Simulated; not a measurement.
Input

```
crystal:
  lattice:
    - [0.0, 2.8026988303, 2.8026988303]
    - [2.8026988303, 0.0, 2.8026988303]
    - [2.8026988303, 2.8026988303, 0.0]
  atoms:
    - { symbol: Na, position: [0.0, 0.0, 0.0] }
    - { symbol: Cl, position: [0.5, 0.5, 0.5] }
kpoints:
  mp_grid: { grid: [8, 8, 8] }
  band_path:
    path:
      - [0.0, 0.0, 0.0]
      - [0.5, 0.0, 0.5]
      - [0.625, 0.25, 0.625]
      - [0.375, 0.375, 0.75]
      - [0.5, 0.5, 0.5]
      - [0.5, 0.25, 0.75]
    npoints: 1
hamiltonian:
  xc: pbe
scf:
  occupations: { method: fermi_dirac, width: 0.02 }
  n_extra_bands: 4
output:
  forces: true
  stress: true
  eigenvalues: true
  write_density: true
  write_potential: true
  elf: true
  volumetric_format: npy
```

Command:

```sh
dft run input.yaml --threads 4 --pin off --max-ram 4608MiB --backend cpu --events-out ev --progress --plain --runs-dir out
```

Below, planes, directions and counts refer to the conventional cell (a = 5.61 Å, b = 5.61 Å, c = 5.61 Å, α = 90.00°, β = 90.00°, γ = 90.00°).

Space group Fm-3m; started from the rocksalt prototype, which need not be the ambient phase.

Computed with DFT, PBE, plane waves, PAW.

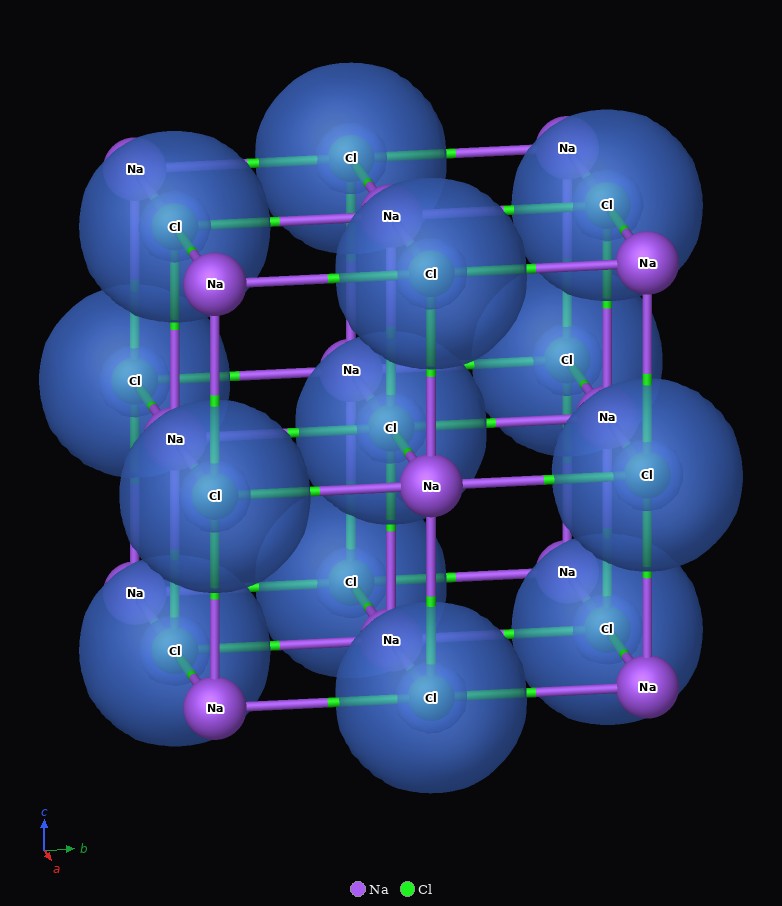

NaCl. Isosurface of the ELF at 0.75 (blue), seen slightly off an axis. Only the valence region is drawn (cores and ρ < 0.01 e/Å³ removed). Sticks mark near contacts.

In a PAW calculation such maps are meaningful between the atoms, not at the nuclei.

**Identify the bonds, lone pairs and shells in this picture.**

At this value the surface marks out four regions wrapped around Cl (the valence shell of each), counted in one cell of 8 atoms. Regions shared between cells count once.

Values along some short contacts:
Na–Cl (2.80 Å): the ELF peaks at about 0.85 in the valence shell of Cl, 0.8 Å from its nucleus, and falls to about 0 next to Na: an ionic contact with no shared pair.

Timing: the PBE single point behind this (2 atoms in its input) took 0.87 s of wall time on 4 threads of Arm Neoverse V1, with a peak memory of 0.28 GiB. The host was shared with other jobs. The program was a development build.
